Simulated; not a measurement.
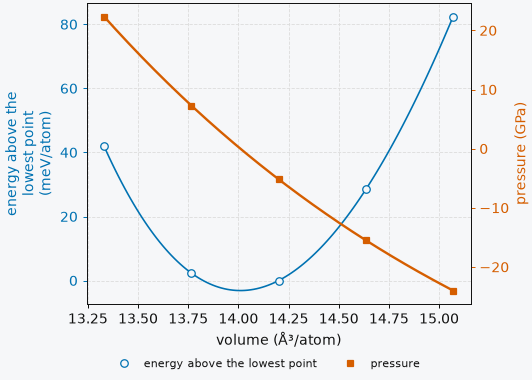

The picture above shows the energy above the lowest point and pressure against volume for Ir, space group Fm-3m (No. 225) (one of a set of cubic test structures, which need not be the stable phase).

Calculation (development build): equation of state of a cubic crystal from periodic Kohn-Sham density functional theory without spin, third-order Birch-Murnaghan fit to the free energies; pressure corrected for the finite basis. Level: HSE06.

- structure type: fcc
- atoms in cell: 1
- space group number: 225
- lattice centring: face-centred primitive
- k mesh: 6×6×6
- occupation method: Fermi–Dirac
- occupation width: 0.1 eV
- wave cutoff: 620 eV
- datasets: hand-made PAW
- density tolerance: 1e-10 eV
- bands: 20
- density cutoff ratio: 4
- search for lower states: default
- exchange singularity: regularized

Give the values behind the plot as a table.

```json
{"volume (Å³/atom)": "13.33", "energy above the lowest point (meV/atom)": "41.9", "pressure (GPa)": "22.3"}
{"volume (Å³/atom)": "13.77", "energy above the lowest point (meV/atom)": "2.3", "pressure (GPa)": "7.3"}
{"volume (Å³/atom)": "14.20", "energy above the lowest point (meV/atom)": "0.0", "pressure (GPa)": "-5.2"}
{"volume (Å³/atom)": "14.64", "energy above the lowest point (meV/atom)": "28.5", "pressure (GPa)": "-15.5"}
{"volume (Å³/atom)": "15.07", "energy above the lowest point (meV/atom)": "82.4", "pressure (GPa)": "-24.0"}
```

Caveats: coarse k-mesh, values are not converged in k.
